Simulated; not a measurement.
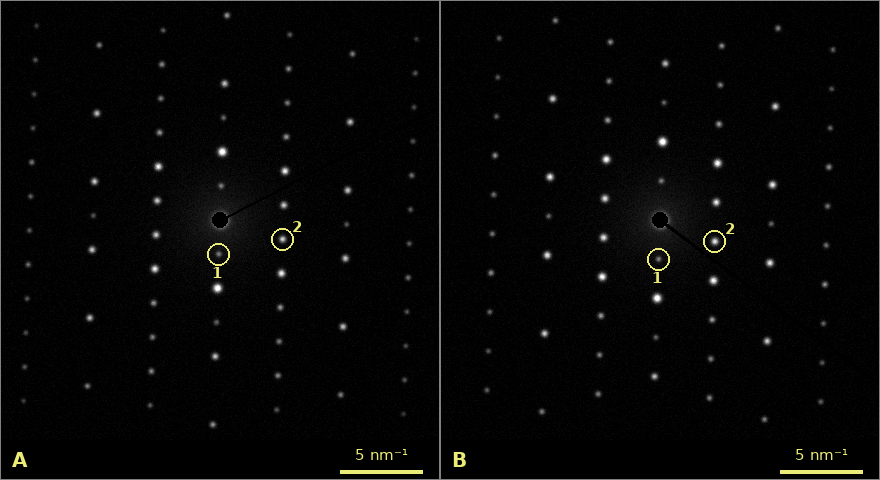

Kinematic electron diffraction patterns (300 kV, B = 0.5 Å², same scale) along [111] of the run's own cell, for the start and the end of one relaxation of Ti3GeC2 with DFT PBEsol, scalar-relativistic, plane waves, PAW. k mesh 12×12×10. The start is a generated model structure, and the relaxation ends in the nearest stationary point of its symmetry, not necessarily the ground state. Spot 1 is -1 1 0 and spot 2 is -1 0 1 in both.

Start structure:

```
Ti Ge C
1.0
     4.80803    0.00000    0.00000
    -2.40402    4.16388    0.00000
     0.00000    0.00000    3.68944
Ti Ge C
3 1 2
Direct
  0.50000 0.00000 0.50000
  0.50000 0.50000 0.50000
  0.00000 0.50000 0.50000
  0.00000 0.00000 0.00000
  0.33333 0.66667 0.00000
  0.66667 0.33333 0.00000
```

### Which pattern belongs to the start structure, and which to the relaxed one?

B is the start: its cell gives d(1) = 4.164 Å, d(2) = 2.761 Å and an angle of 70.6°. A is the relaxed structure, with d(1) = 4.777 Å (+14.7 %), d(2) = 2.484 Å (-10.0 %) and 74.9°.

### Name reflections whose intensity changes strongly on relaxation.

2 0 -2 goes from 39 to 22 % of the strongest spot.

### Summarise the relaxation behind the change.

The volume changed by +3.7 % to 12.77 Å³ an atom; the fractional coordinates hardly changed; the space group stayed P6/mmm (No. 191); the free energy fell by 780 meV an atom. Relaxed cell: a = 5.516 Å, b = 5.516 Å, c = 2.908 Å, α = 90.00°, β = 90.00°, γ = 120.00°.

Cost: the PBEsol cell relaxation behind this (6 atoms in its input) took 3.6 min on one thread of Arm Neoverse V2, with a peak memory of 0.53 GiB. Command: `dft run input.yaml --threads 1 --pin off --max-ram 2560MiB --backend cpu --events-out ev --progress --plain --runs-dir out`. The host was shared, and the program was a development build.
